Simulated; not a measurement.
System: ZnCd₃S₄, space group P3m1 (No. 156) (cell built by us, not taken from a database).

Structure:
```
CELL_PARAMETERS angstrom
4.09874 0.00000 0.00000
-2.04937 3.54961 0.00000
0.00000 0.00000 13.48971
ATOMIC_POSITIONS crystal
Zn 0.33333 0.66667 0.25006
Cd 0.00000 0.00000 0.00950
Cd 0.00000 0.00000 0.49268
Cd 0.66667 0.33333 0.75109
S 0.00000 0.00000 0.19956
S 0.00000 0.00000 0.68204
S 0.33333 0.66667 0.42459
S 0.66667 0.33333 0.94047
```

Method: harmonic phonon frequencies at the irreducible points of a q mesh with atoms at rest in the given cell, q in fractions of the reciprocal cell vectors, no long-range term at q = 0, imaginary frequencies are negative, the first points where there are many; plane waves with PAW datasets. Level: PBE, no spin polarisation.

wave cutoff 420 eV; k mesh 12×12×2; occupations fixed; pressure 0 GPa; phonon method linear response; q mesh 2×2×1.

What does the calculation give for the phonon frequencies at several wave vectors (in fractions of the reciprocal vectors of the given cell)?

No frequency is imaginary, so the structure is stable to these displacements at the wave vectors computed. The highest mode among the wave vectors computed lies at 308.1 cm⁻¹, at (0 0 0) (at the zone centre itself the field of polar modes is left out).

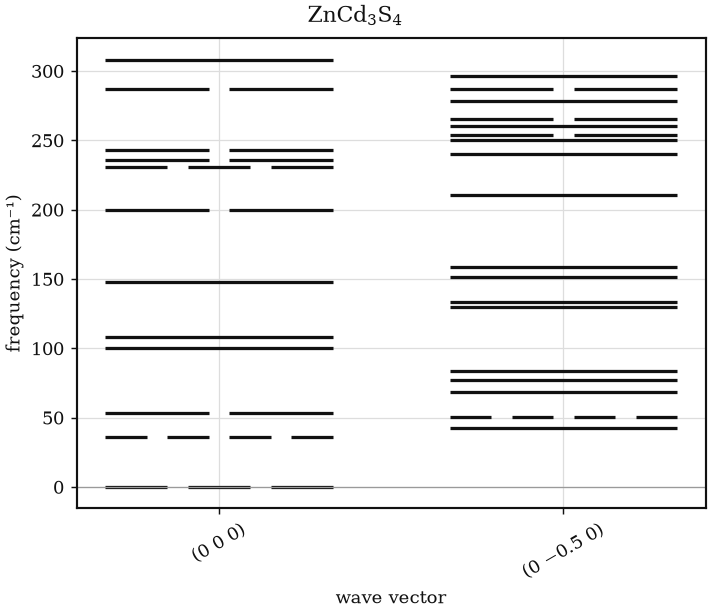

Imaginary frequencies are drawn as negative.

Keep in mind: response not fully shown to be converged on the k mesh.

Time and hardware: a run of the PBE phonon calculation behind this took 27 min of wall time on 4 threads of Arm Neoverse V2, with a peak memory of 3.7 GiB. The command was `dft run input.yaml --threads 4 --pin off --max-ram 8192MiB --backend cpu --events-out ev --progress --plain --runs-dir out`. The host was shared, so the time is rough. The program was a development build.
